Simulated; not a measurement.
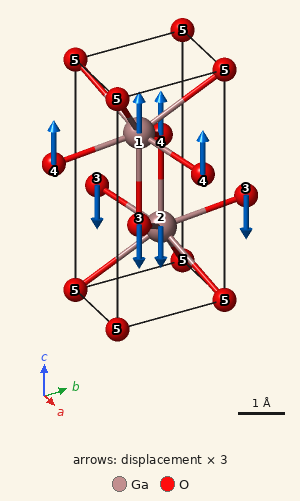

This is a relaxation of solid Ga₂O₃ (built on the La2O3-164 type type). The starting structure is drawn; blue arrows show the displacements (the part carried along by the change of the cell is left out), 3 times their true length.

A ball-and-stick model of the cell of the calculation, seen slightly off an axis.

All numbers below come from DFT, PBEsol, plane waves, PAW.

Input
```yaml
crystal:
  lattice:
    - [3.39873398, 0.0, 0.0]
    - [-1.69936699, 2.94338997, 0.0]
    - [0.0, 0.0, 5.28468023]
  atoms:
    - { symbol: Ga, position: [0.66666667, 0.33333333, 0.75376432] }
    - { symbol: Ga, position: [0.33333333, 0.66666667, 0.24623568] }
    - { symbol: O, position: [0.66666667, 0.33333333, 0.35410935] }
    - { symbol: O, position: [0.33333333, 0.66666667, 0.64589065] }
    - { symbol: O, position: [0.0, 0.0, 0.0] }
kpoints:
  mp_grid: { grid: [9, 9, 4] }
hamiltonian:
  xc: pbesol
scf:
  occupations: { method: fermi_dirac, width: 0.03 }
relax:
  f_tol: 0.01
  cell: {}
  max_steps: 120
```

Launched with:
```bash
dft run input.yaml --threads 2 --pin off --max-ram 2211MiB --backend cpu --events-out ev --progress --plain --runs-dir out
```

### Describe the change and its energy.

The largest moves relative to the cell, 0.34 Å, are those of O3 and O4. O3 goes along −c. Largest moves by element: O 0.34 Å, Ga 0.32 Å. The volume changes by +2.1 %, with a = b 3.399 → 2.993 Å (−11.9 %), c 5.285 → 6.958 Å (+31.7 %). Among the contacts that change: Ga1–O3 2.112 → 3.438 Å, Ga1–O4 2.043 → 1.876 Å, Ga1–O5 2.355 → 2.221 Å. Bonds break: Ga1–O3 (2.11 → 3.44 Å), Ga2–O4 (2.11 → 3.44 Å). Bond angles that change, for instance: O3–Ga2–O5 75.8° → 83.5°, Ga1–O5–Ga2 87.6° → 95.3°, O5–Ga2–O5 92.4° → 84.7°. The space group stays P-3m1 (No. 164). Over 20 accepted moves (27 points after the start) the energy falls by 1.575 eV per cell of the calculation. Largest force component: 1.1 eV/Å at the start, 0.00097 eV/Å at the end. The pressure goes from −17.88 to 0.01 GPa. The line search rejected the trial steps at points 12, 18 of the run, counted from 0. At 5 points the geometry stayed and the basis and grid were re-selected for the new cell (energy shift of 0.119 eV per cell of the calculation at most each time).

Timing: the PBEsol relaxation behind this (5 atoms in its input) took 90 s of wall time on 2 threads of Arm Neoverse N1, with a peak memory of 0.36 GiB. The host was shared, and the program was a development build.
